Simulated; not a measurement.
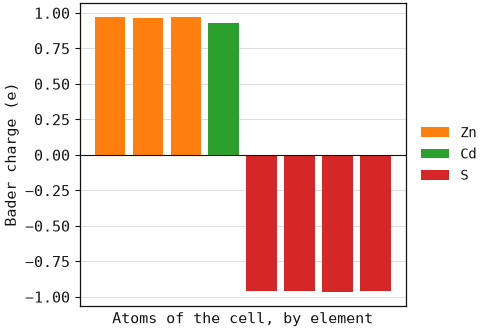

Bader charges of the atoms (positive: electrons lost).

Structure: Zn$_{3}$CdS$_{4}$, space group Pmm2, 8 atoms in the cell.

Level of theory: DFT r2SCAN, scalar-relativistic, plane waves, PAW, no spin polarisation, 8×4×6 k mesh, 500 eV cutoff.

Which way does charge flow, and how much?

Answer. The Bader charges are Zn +0.97 e, Cd +0.93 e and S −0.96 e. Summed over the cell, Zn gives up most (2.9 e) and S takes most (3.8 e).

The structure is an invented one, so it need not be a known or stable phase.

The r2SCAN single point behind this (8 atoms in its input) took 69 s of wall time on 4 threads of Intel Xeon 6975P-C (Granite Rapids), with a peak memory of 1.9 GiB. The host was shared, so the time is rough. The program was a development build.
